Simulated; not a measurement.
Input file:

```
crystal:
  lattice:
    - [0.0, 3.3200294668, 3.3200294668]
    - [3.3200294668, 0.0, 3.3200294668]
    - [3.3200294668, 3.3200294668, 0.0]
  atoms:
    - { symbol: Si, position: [0.0, 0.0, 0.0] }
    - { symbol: B, position: [0.3182687608, 0.6817312392, 0.6817312392] }
    - { symbol: B, position: [0.6817312392, 0.6817312392, 0.3182687608] }
    - { symbol: B, position: [0.6817312392, 0.3182687608, 0.6817312392] }
    - { symbol: B, position: [0.6817312392, 0.3182687608, 0.3182687608] }
    - { symbol: B, position: [0.3182687608, 0.3182687608, 0.6817312392] }
    - { symbol: B, position: [0.3182687608, 0.6817312392, 0.3182687608] }
basis:
  ecutwfc: 420
kpoints:
  mp_grid: { grid: [10, 10, 10] }
  band_path:
    path:
      - [[0.0, 0.0, 0.0], [0.5, 0.0, 0.5], [0.625, 0.25, 0.625]]
      - [[0.375, 0.375, 0.75], [0.0, 0.0, 0.0], [0.5, 0.5, 0.5], [0.5, 0.25, 0.75], [0.5, 0.0, 0.5]]
    npoints: 14
hamiltonian:
  xc: pbe
scf:
  occupations: { method: gaussian, width: 0.1 }
  n_extra_bands: 17
output:
  forces: true
  stress: true
  eigenvalues: true
  populations: true
  dos: { projected: true, de: 0.02, nscf_kmesh: { grid: [12, 12, 12] } }
  bader: true
  write_density: true
  write_potential: true
  elf: true
  volumetric_format: npy
```

Run with:

```sh
dft run input.yaml --threads 1 --pin off --max-ram 2560MiB --backend cpu --events-out ev --progress --plain --runs-dir out
```

Below, planes, directions and counts refer to the conventional cell (a = 6.64 Å, b = 6.64 Å, c = 6.64 Å, α = 90.00°, β = 90.00°, γ = 90.00°).

Space group Fm-3m; a structure generated by program, which may or may not match a known phase.

All numbers below come from DFT PBE, scalar-relativistic, plane waves, PAW.

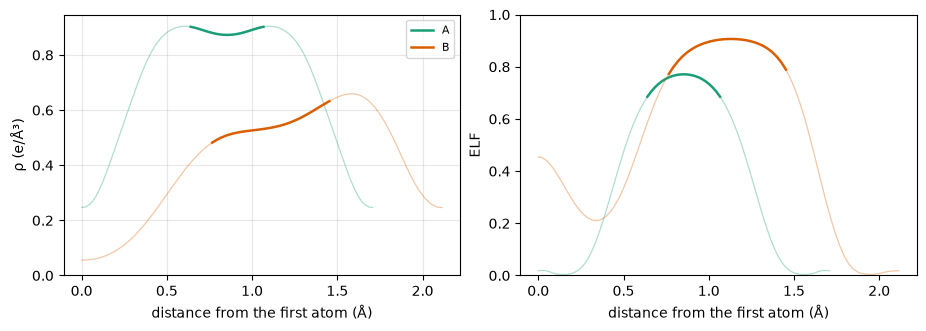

SiB₆. Valence electron density and electron localisation function along straight lines between neighbouring atoms. Thin, pale parts lie inside the atomic spheres.

The density is the valence pseudo-density of a PAW calculation; it isn't the true density close to the nuclei.

Which curve belongs to which contact (B–B and Si–B)? The first atom named is at distance zero.

Answer. Curve A: B–B (1.71 Å): ρ at the midpoint is about 0.87 e/Å³; the ELF peaks at about 0.75 between the atoms. Curve B: Si–B (2.11 Å): ρ at the midpoint is about 0.53 e/Å³; the ELF peaks at about 0.90 between the atoms.

Timing: the PBE single point behind this (7 atoms in its input) took 3.3 min of wall time on one thread of Intel Xeon at 2.5 GHz (Skylake/Cascade Lake), with a peak memory of 0.4 GiB. The host was shared, and the program was a development build.
